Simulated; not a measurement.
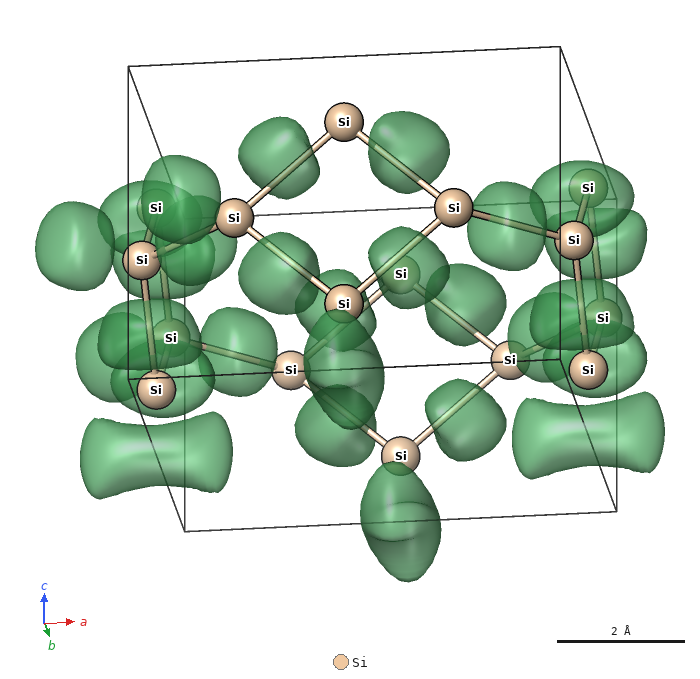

*Si. Isosurface of the electron localisation function at 0.8 (green), seen at an oblique angle. Core shells and regions of very low density are left out. Sticks mark near contacts.*

Space group P4/mmm; a structure generated by program, which may or may not match a known phase.

These are results of DFT PBE, scalar-relativistic, plane waves, PAW, not measurements.

```cif
data_structure
_symmetry_space_group_name_H-M 'P 1'
_symmetry_Int_Tables_number 1
_cell_length_a 6.8967
_cell_length_b 6.8967
_cell_length_c 5.2918
_cell_angle_alpha 90.000
_cell_angle_beta 90.000
_cell_angle_gamma 90.000
_cell_volume 251.71
loop_
_atom_site_label
_atom_site_type_symbol
_atom_site_fract_x
_atom_site_fract_y
_atom_site_fract_z
_atom_site_occupancy
Si1 Si 0.50000 0.00000 0.79030 1
Si2 Si 0.00000 0.50000 0.79030 1
Si3 Si 0.24603 0.00000 0.50000 1
Si4 Si 0.75397 0.00000 0.50000 1
Si5 Si 0.00000 0.24603 0.50000 1
Si6 Si 0.00000 0.75397 0.50000 1
Si7 Si 0.50000 0.00000 0.20970 1
Si8 Si 0.00000 0.50000 0.20970 1
```

### Where are the electrons localised?

The ELF exceeds this value in 14 regions between bonded Si–Si atoms, counted in one cell of 8 atoms. Regions shared between cells count once.

Values along some short contacts:
Si–Si (2.22 Å): the ELF peaks at about 0.95 between the atoms. Si–Si (2.33 Å): the ELF peaks at about 0.95 between the atoms.

### Does the calculation make it a metal, or give it a gap?

It is metallic or semimetallic at this level of theory: no gap opens.

Time and hardware: the PBE single point behind this (8 atoms in its input) took 2.8 min (wall time) on one thread of Arm Neoverse V1, with a peak memory of 0.87 GiB. Command: `dft run input.yaml --threads 1 --pin off --max-ram 2560MiB --backend cpu --events-out ev --progress --plain --runs-dir out`. The host was shared, and the program was a development build.
